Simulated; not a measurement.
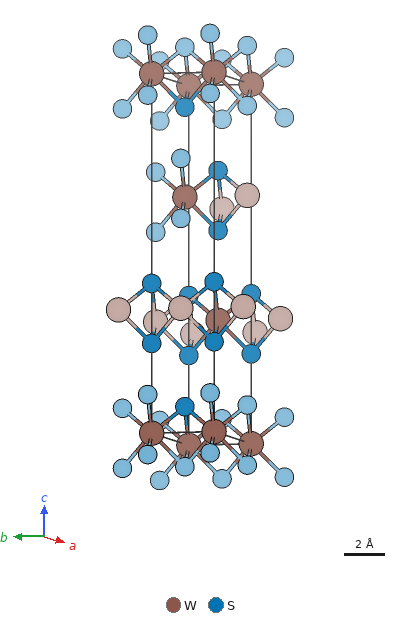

The structure as given in the input (ball-and-stick view of the cell 3 times as large as that of the calculation, set on its symmetry axes, seen at an oblique angle; neighbours outside the cell are drawn fainter). An atom can appear more than once, as a periodic image.

WS2: single-point calculation (part 1 of 2)

WS2 (3 atoms in the cell), computed with DFT, HSE06, plane waves, PAW, no spin polarisation (unnamed code).

The structure was built on a prototype by a generator. The geometry comes from this level: r2scan-rvv10. Figures and captions count atoms from 1; the log counts them from 0 in places.

## What the program printed
```
Warning: output.stress: scf.convergence.dr2_threshold = 1e-7 eV (the SCF's general default) is looser than the 3e-10 eV advised for a printed stress (1e-10 eV for each atom of the cell: 3). What an SCF threshold leaves in a stress goes as its square root, and in the free energy as the threshold itself, and one threshold admits the most on a small cell: of the crystals measured, under no hybrid functional and no lock of the moments, on runs that ended without the residual-converged pass, on stresses that held no estimate of that error, the worst erred by over 100 MPa in a component at 1e-7 eV an atom and by under 5 at 1e-10. Set scf.convergence.dr2_threshold to 3e-10 eV or tighter. The threshold is an SCF's pass mark: one that does not reach it within its budget of iterations ends unconverged, or closes short of it on a stop that the run arms, and scf.convergence.dr2_threshold's page says what that costs each kind of run
Warning: output.stress: scf.exx.energy_threshold = 1e-6 eV is looser than the 3e-8 eV advised for a stress under a hybrid functional (1e-8 eV for each atom of the cell: 3). Every SCF of the exchange loop can meet its threshold on dr2 while the loop round them stops early: no threshold on dr2 bounds what that leaves in the stress. Set scf.exx.energy_threshold to 3e-8 eV or tighter. The threshold is the loop's pass mark: a loop that does not reach it within its budget of cycles ends unconverged, and scf.exx.energy_threshold's page has the law
basis.fft_grid_basis auto: the FFT boxes are laid along the combinations [[1, -1, 0], [0, 1, 0], [0, -1, 1]] of the cell's own vectors, 3.172, 6.501 and 3.172 Å long. The dense box has 24×45×24 points. Along the cell's own vectors, as sized, it would have 45×45×45, 3.52 times as many. Of the 6 symmetry operations that the crystal satisfies within crystal.symmetry.tolerance (time reversal apart; of a slab, those that keep its plane) the dense box along the cell's own vectors carries 6, and the one as laid loses 4 of those. basis.fft_grid_basis: typed keeps the cell's own vectors: state it where this run's energies or levels are differenced outside the engine with another run's, or held beside a run that keeps those vectors. Those combinations have planes normal to reciprocal vector 3, as the cell's own vectors have. Each planar average written beside output.write_density, output.write_potential has a row for each plane of the box: 24. The volumetric files lie along those combinations, not along the cell's own vectors: a cube or XSF file states them, and fields.json those of NumPy files.
scf.n_extra_bands = 4 over 13 filled bands (N_el = 26.0): the run solves 17 bands
Engine: dft, aarch64-unknown-linux-gnu
Pseudopotentials: kind: paw
Pseudopotential: W, paw, valence charge 14, recommended cutoff 420 eV (normal), W.paw
Pseudopotential: S, paw, valence charge 6, recommended cutoff 420 eV (normal), S.paw
Functional definition: HSE06
  parameter a = 0.25
  parameter omega = 0.11/bohr
  exchange = pbe_x - a*pbe_x_sr(omega) + a*exact_x_sr(omega)
  correlation = pbe_c
davidson cushion auto → on  (no smearing: the cushion is to keep the highest requested band from converging to the state above it; pin scf.eigensolver.cushion to override)
Crystal: 3 atoms, lattice volume = 54.343 Å³
Basis set: ecut = 420 eV, 1041 PW (Γ), FFT grids on a1−a2, a2, −a2+a3, exchange–correlation on 48×90×48 points (8 copies of the dense FFT grid, shifted against one another)
Bands: 17, of which v1, the nominal top of the filled ones, is band 13 counted from 1 (12 counted from 0)
Symmetry: 6 space group operations
Space group: R3m (ITA 160), of the structure as read, at distance tolerance 3.8e-5 Å
k-points: 32 of 216 (time reversal used)
Non-local potential: W, projectors of the file, l = 0: 3, l = 1: 2, l = 2: 2, l = 3: 1
Non-local potential: S, projectors of the file, l = 0: 2, l = 1: 2, l = 2: 2
PAW form: soft (Blöchl's): semilocal exchange-correlation on the pseudo side does not see the compensation charge
PAW frozen core: W, regenerated for the run's functional, and the local potential with it (the file was generated under x = pbe(κ = 0.804, μ = 0.2195149727645171), c = pbe(β = 0.06672455060314922))
PAW frozen core: S, regenerated for the run's functional, and the local potential with it (the file was generated under x = pbe(κ = 0.804, μ = 0.2195149727645171), c = pbe(β = 0.06672455060314922))
PAW one-centre angular grid: W, 590 points (default); XC on 64 Gauss nodes
PAW one-centre angular grid: S, 110 points (default); XC on 64 Gauss nodes
Initial density: superposition of atomic densities (neutral atoms: chi_scale 0, normalization atom), corrected by the library's trained network
Initial wavefunctions: pseudopotential atomic-orbital guess
Functional: x = pbe(κ = 0.804, μ = 0.2195149727645171), c = pbe(β = 0.06672455060314922), warm-up for x = pbe(κ = 0.804, μ = 0.2195149727645171) + 0.25 (exact − pbe) at short range (hse, ω = 0.20786987370883472 Å⁻¹), c = pbe(β = 0.06672455060314922); HSE06 as pw.x's `hse` composes it (authors' and Libxc's form: `xc: wpbeh`)
SCF iter   1: F=—  HF=-12191.381722 eV  |F-HF|=—  |Δ(HF+E_count)|=         —  Δρ=5.67e-3  dr2=8.02e-3  ethr=1.77e-3  ⟨swp⟩=5.6  Hψ=2374  notcnv=0
preconditioner: auto → none  [insulator: Δε(μ)=1.064 eV  Ē_g=8.848 eV  n_scr=16 (ndim 8)  ℏωp=21.4 eV  f_vac=0.020]
SCF iter   2: F=—  HF=-12191.385508 eV  |F-HF|=—  |Δ(HF+E_count)|=   3.79e-3  Δρ=3.33e-3  dr2=9.41e-3  ethr=3.09e-5  ⟨swp⟩=3.9  Hψ=1738  notcnv=0
SCF iter   3: F=—  HF=-12191.386129 eV  |F-HF|=—  |Δ(HF+E_count)|=   6.22e-4  Δρ=2.43e-3  dr2=6.56e-3  ethr=3.09e-5  ⟨swp⟩=3.2  Hψ=1452  notcnv=0
iter 4 solved again at ethr=2.06e-6 eV; its pass at ethr=2.52e-5 eV (dr2=5.37e-4 eV) is discarded
SCF iter   4: F=—  HF=-12191.385963 eV  |F-HF|=—  |Δ(HF+E_count)|=   1.66e-4  Δρ=9.37e-4  dr2=5.15e-4  ethr=2.06e-6  ⟨swp⟩=3.0  Hψ=2525  notcnv=0
SCF iter   5: F=-12191.386082 eV  HF=-12191.386138 eV  |F-HF|=5.56e-5  |Δ(HF+E_count)|=   1.74e-4  Δρ=2.53e-4  dr2=7.79e-5  ethr=1.98e-6  ⟨swp⟩=3.0  Hψ=1399  notcnv=0
SCF 1 stopped early in 5 iterations: F = -12191.386082 eV  dr2 = 7.79e-5
  greatest PAW one-centre occupation: 0.999 electrons in one spin orbital (limit 2), on the W atom at site 0 (counted from 0), in its partial waves of l = 0
Initial density: handed on by an earlier stage of this run
Initial wavefunctions: those handed on with the density
Functional: x = pbe(κ = 0.804, μ = 0.2195149727645171) + 0.25 (exact − pbe) at short range (hse, ω = 0.20786987370883472 Å⁻¹), c = pbe(β = 0.06672455060314922); HSE06 as pw.x's `hse` composes it (authors' and Libxc's form: `xc: wpbeh`)
Exchange kernel: α = 0.2500, screened, ω = 0.2079 Å⁻¹, Wigner–Seitz truncation, v(0) = 1044.4048 eV·Å³, q-mesh 6×6×6, nearest image of the exchange supercell L = 19.03 Å, pair-density grid 20×45×20, without the augmentation charges, whose exchange is taken in its separable form by FFT convolution over the k-point mesh (the finest that the files' search goes to), smooth part of the exact exchange by density-matrix convolution
Frozen-core exchange: fock
SCF iter   1: F=—  HF=-12193.443206 eV  |F-HF|=—  |Δ(HF+E_count)|=         —  Δρ=7.10e-3  dr2=5.03e-2  ethr=3.00e-6  ⟨swp⟩=6.3  Hψ=2729  notcnv=0
preconditioner: auto → none  [insulator: Δε(μ)=1.568 eV  Ē_g=10.316 eV  n_scr=16 (ndim 8)  ℏωp=21.4 eV  f_vac=0.019]
SCF iter   2: F=—  HF=-12193.443963 eV  |F-HF|=—  |Δ(HF+E_count)|=   7.58e-4  Δρ=6.24e-3  dr2=7.85e-2  ethr=3.00e-6  ⟨swp⟩=5.0  Hψ=2347  notcnv=0
SCF iter   3: F=—  HF=-12193.430235 eV  |F-HF|=—  |Δ(HF+E_count)|=   1.37e-2  Δρ=1.83e-3  dr2=1.74e-3  ethr=3.00e-6  ⟨swp⟩=4.7  Hψ=2079  notcnv=0
SCF iter   4: F=—  HF=-12193.435784 eV  |F-HF|=—  |Δ(HF+E_count)|=   5.55e-3  Δρ=1.04e-3  dr2=3.83e-4  ethr=3.00e-6  ⟨swp⟩=3.2  Hψ=1735  notcnv=0
SCF iter   5: F=—  HF=-12193.435662 eV  |F-HF|=—  |Δ(HF+E_count)|=   1.22e-4  Δρ=3.60e-4  dr2=4.13e-5  ethr=1.40e-6  ⟨swp⟩=3.0  Hψ=1416  notcnv=0
SCF iter   6: F=—  HF=-12193.435777 eV  |F-HF|=—  |Δ(HF+E_count)|=   1.15e-4  Δρ=1.29e-4  dr2=6.95e-6  ethr=1.12e-7  ⟨swp⟩=3.1  Hψ=1593  notcnv=0
SCF iter   7: F=-12193.435773 eV  HF=-12193.435775 eV  |F-HF|=1.70e-6  |Δ(HF+E_count)|=   1.77e-6  Δρ=2.90e-5  dr2=2.31e-6  ethr=2.46e-8  ⟨swp⟩=3.0  Hψ=1523  notcnv=0
SCF 2 stopped early in 7 iterations: F = -12193.435773 eV  dr2 = 2.31e-6
  Residual-converged pass: ⟨swp⟩=4.0  Hψ=1610  notcnv=0  max |occ|·‖R‖ = 6.6e-6 eV (tolerance 6.7e-6 eV)  dr2=2.31e-6  dr2_onsite=1.41e-8  max |Δocc| = 0.0e0
hybrid outer 1: dexx = +7.016e-3 eV, tail = 1.15e-5 eV
Exchange kernel: α = 0.2500, screened, ω = 0.2079 Å⁻¹, Wigner–Seitz truncation, v(0) = 1044.4048 eV·Å³, q-mesh 6×6×6, nearest image of the exchange supercell L = 19.03 Å, pair-density grid 20×45×20, without the augmentation charges, whose exchange is taken in its separable form by FFT convolution over the k-point mesh (the finest that the files' search goes to), smooth part of the exact exchange by density-matrix convolution
Frozen-core exchange: fock
SCF iter   1: F=—  HF=-12193.435740 eV  |F-HF|=—  |Δ(HF+E_count)|=         —  Δρ=4.58e-5  dr2=6.95e-7  ethr=2.20e-7  ⟨swp⟩=3.0  Hψ=1338  notcnv=0
preconditioner: auto → none  [insulator: Δε(μ)=1.613 eV  Ē_g=10.263 eV  n_scr=16 (ndim 8)  ℏωp=21.4 eV  f_vac=0.020]
SCF iter   2: F=—  HF=-12193.435740 eV  |F-HF|=—  |Δ(HF+E_count)|=   2.11e-7  Δρ=1.78e-5  dr2=1.44e-7  ethr=2.35e-9  ⟨swp⟩=3.3  Hψ=1646  notcnv=0
SCF iter   3: F=—  HF=-12193.435740 eV  |F-HF|=—  |Δ(HF+E_count)|=   1.39e-7  Δρ=5.97e-6  dr2=3.27e-8  ethr=4.34e-10  ⟨swp⟩=3.4  Hψ=1361  notcnv=0  defer=4
SCF iter   4: F=—  HF=-12193.435740 eV  |F-HF|=—  |Δ(HF+E_count)|=   7.39e-9  Δρ=1.43e-6  dr2=1.45e-9  ethr=1.11e-10  ⟨swp⟩=3.0  Hψ=1368  notcnv=0
SCF iter   5: F=—  HF=-12193.435740 eV  |F-HF|=—  |Δ(HF+E_count)|=   1.68e-9  Δρ=6.14e-7  dr2=5.25e-10  ethr=4.24e-12  ⟨swp⟩=3.9  Hψ=1564  notcnv=0  defer=5
SCF iter   6: F=-12193.435740 eV  HF=-12193.435740 eV  |F-HF|=9.09e-12  |Δ(HF+E_count)|=  1.15e-10  Δρ=1.42e-7  dr2=1.78e-11  ethr=1.83e-12  ⟨swp⟩=3.0  Hψ=1381  notcnv=0
SCF 3 converged in 6 iterations: F = -12193.435740 eV  dr2 = 1.78e-11
  Residual-converged pass: ⟨swp⟩=3.0  Hψ=1258  notcnv=0  max |occ|·‖R‖ = 3.4e-7 eV (tolerance 3.9e-7 eV)  dr2=1.80e-11  dr2_onsite=4.74e-13  max |Δocc| = 0.0e0
  greatest PAW one-centre occupation: 0.998 electrons in one spin orbital (limit 2), on the W atom at site 0 (counted from 0), in its partial waves of l = 0
```

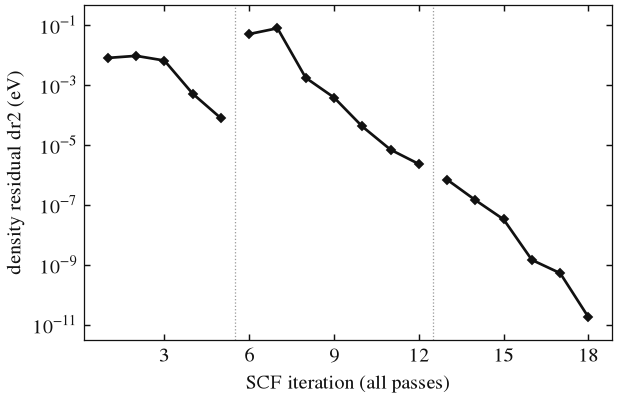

Convergence of the self-consistent field: density residual dr2 against the SCF iteration. The run starts with a semilocal functional; after that each stretch between dotted lines is one SCF of the hybrid functional between two exact rebuilds of the exchange operator by the outer loop. Early passes are stopped at a loose threshold. The passes take 5, 7 and 6 iterations.

```
hybrid outer 2: dexx = +2.461e-7 eV, tail = 3.46e-9 eV, Δε = 1.24e-3 eV (about 2.27e-5 eV left of the loop's levels), ΔF = 3.44e-4 eV/Å (tail 1.33e-4)
NSCF: frozen V_eff on 10 k-points
hybrid SCF converged: 2 outer / 13 inner (+5 warm-up), last move |dexx| = 2.46e-7 eV, tail = 3.46e-9 eV
Stability not checked: this state was not tested for a lower state beside it, because the functional holds exact exchange (a hybrid, or Hartree-Fock), whose exchange loop this test does not read (fock_operator; see scf.lower_state_search)
Free energy (F): -12193.435740 eV
Frozen-core exchange: fock
Harris-Foulkes:  -12193.435740 eV  (|F-HF|=9.09e-12)
Internal energy: -12193.435740 eV  (E = F + TS)
E sigma→0 (E₀):  -12193.435740 eV
Fermi energy:    11.068995 eV
--- Per-component energies (eV) ---
  E_band       = -239.647534
  E_kinetic    = 664.408609
  E_local      = -1804.835722  (includes V_loc(G=0)·N_el)
  E_nonlocal   = 57.953011
  E_hartree    = 717.375896
  E_xc         = -369.017615
  E_vxc        = -331.020343  (∫ρ·V_xc dr)
  E_exx        = -63.332660  (= α·E_x^exact, valence–valence)
  E_paw        = -9793.745113  (= ΣΔE_a)
  E_vpaw       = -134.239521  (= ΣTr[D̂ρ^β])
  E_aug_tail   = -0.000060  (compensation charges beyond the density's cutoff)
  E_ewald      = -1599.132550
  E_core_change = -3.109535  (= ΣΔE_core)
  E_smearing   = -0.000000  (= −TS)
  E_closure    = 0.000000  (closes the sum)
  Σ components = -12193.435740   (vs F -12193.435740, Δ=-1.82e-12)
--- Forces (eV/Å), atoms counted from 1 ---
  atom   1  W      0.00000000    -0.00000000     0.00253557
  atom   2  S      0.00000000     0.00000000    -0.28838362
  atom   3  S     -0.00000000    -0.00000000     0.28587593
  max |Σ_I F_I| component: 2.79e-5 eV/Å
--- Stress (GPa, compression-positive) ---
       -1.608359       0.000000      -0.000000
        0.000000      -1.608359      -0.000000
       -0.000000      -0.000000      -0.325282
  P = ⅓ Tr σ = -1.1807 GPa (-11.807 kbar)
--- Band table (eV; the first three rows and the last of 32) ---
  k-point 0: bands = ["-67.4196", "-30.3209", "-30.1074", "-30.1074", "-6.2335", "-4.0953", "2.6216", "7.0603", "7.0603", "8.4888", "8.4888", "9.1605", "9.8256", "13.9698", "13.9698", "14.2336", "14.2336"]
```

Timing: the HSE06 single point behind this (3 atoms in its input) took 1.7 min (wall time) on 4 threads of Arm Neoverse V1, with a peak memory of 1.9 GiB. Launch command: `dft run input.yaml --threads 4 --pin off --max-ram 3686MiB --backend cpu --events-out ev --progress --plain --runs-dir out`. The host was shared with other jobs. The unnamed code was a development build.
